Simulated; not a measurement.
TiRh$_{3}$

```cif
data_structure
_symmetry_space_group_name_H-M 'P 1'
_symmetry_Int_Tables_number 1
_cell_length_a 4.9162
_cell_length_b 4.9162
_cell_length_c 4.9162
_cell_angle_alpha 90.000
_cell_angle_beta 90.000
_cell_angle_gamma 90.000
_cell_volume 118.82
loop_
_atom_site_label
_atom_site_type_symbol
_atom_site_fract_x
_atom_site_fract_y
_atom_site_fract_z
_atom_site_occupancy
Ti1 Ti 0.00000 0.00000 0.00000 1
Ti2 Ti 0.50000 0.50000 0.50000 1
Rh1 Rh 0.00000 0.50000 0.25000 1
Rh2 Rh 0.00000 0.50000 0.75000 1
Rh3 Rh 0.25000 0.00000 0.50000 1
Rh4 Rh 0.75000 0.00000 0.50000 1
Rh5 Rh 0.50000 0.75000 0.00000 1
Rh6 Rh 0.50000 0.25000 0.00000 1
```

Space group Pm-3n; started from the A15_223 prototype, which need not be the ambient phase; computed without spin polarisation.

Method: DFT PBE, scalar-relativistic, plane waves, PAW.

Q: What can the converged valence pseudo-density and electron localisation function tell about the bonding?

A: Rh–Rh (2.46 Å): ρ is about 0.56 e/Å³ halfway; the ELF is about 0.25 at the midpoint (no shared electron pair shows on this line).
Ti–Rh (2.75 Å): the density is about 0.29 e/Å³ at the midpoint; the ELF is about 0.30 at the midpoint (no localised pair shows between them).

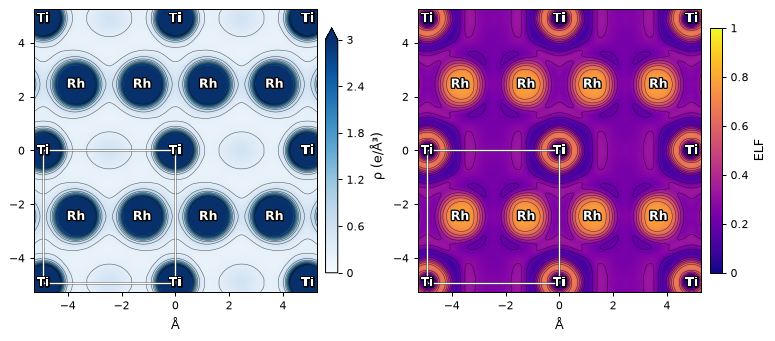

Computed valence pseudo-density and electron localisation function on the (010) plane of the conventional cell, in this order. 

The PBE cell relaxation behind this (8 atoms in its input) took 67 s on one thread of Arm Neoverse V2, with a peak memory of 0.54 GiB. The command was `dft run input.yaml --threads 1 --pin off --max-ram 2560MiB --backend cpu --events-out ev --progress --plain --runs-dir out`. The host was shared, and the program was a development build.
